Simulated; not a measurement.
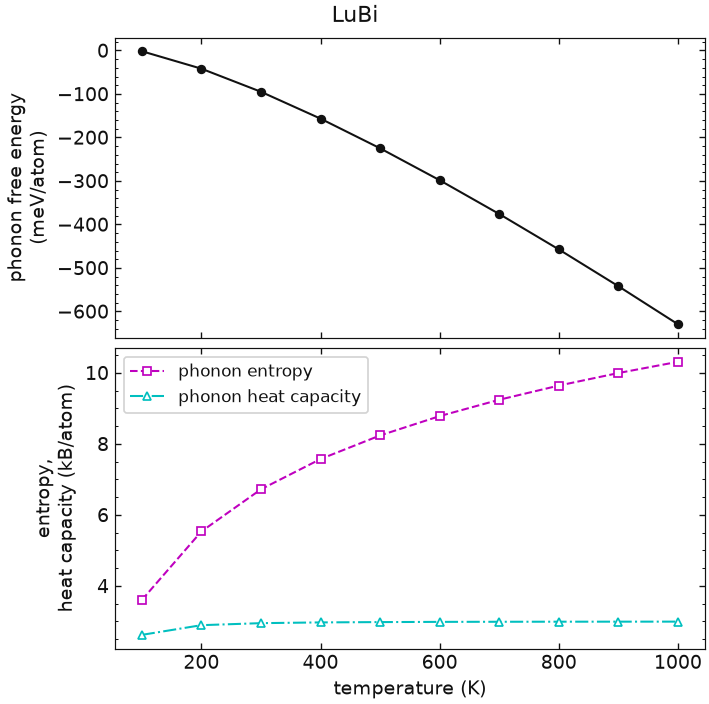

The picture above shows the phonon free energy, phonon entropy and phonon heat capacity against temperature for LuBi, space group F-43m (No. 216) (cell built by us, not taken from a database).

Cell as given: a = 4.860 Å, b = 4.860 Å, c = 4.860 Å, α = 60.00°, β = 60.00°, γ = 60.00°; 2 atoms.

Computed with an electronic-structure code: plane-wave density functional theory, PAW datasets, Gaussian smearing 0.05 eV: harmonic lattice thermodynamics at fixed volume from displacements in the supercell given; kB is Boltzmann's constant. Level: PBEsol, no spin polarisation.

PAW set soft_2; wave cutoff 420 eV; symmetry use detected; k mesh of unit cell 6×6×6; supercell (2, 2, 2).

Question: What does the phonon free energy do across the range?

Answer: It falls from −2 meV/atom at temperature 100 K to −630 meV/atom at 1000 K.

Question: How does the phonon entropy vary with temperature?

Answer: It rises from 3.603 kB/atom at temperature 100 K to 10.310 kB/atom at 1000 K.

Timing: the PBEsol phonon run behind this needed 2.6 min (wall time) on 4 threads of Arm Neoverse V1, with a peak memory of 2.8 GiB. The command was `dft run input.yaml --threads 4 --pin off --max-ram 8192MiB --backend cpu --events-out ev --progress --plain --runs-dir out`. The host was shared, and the program was a development build.
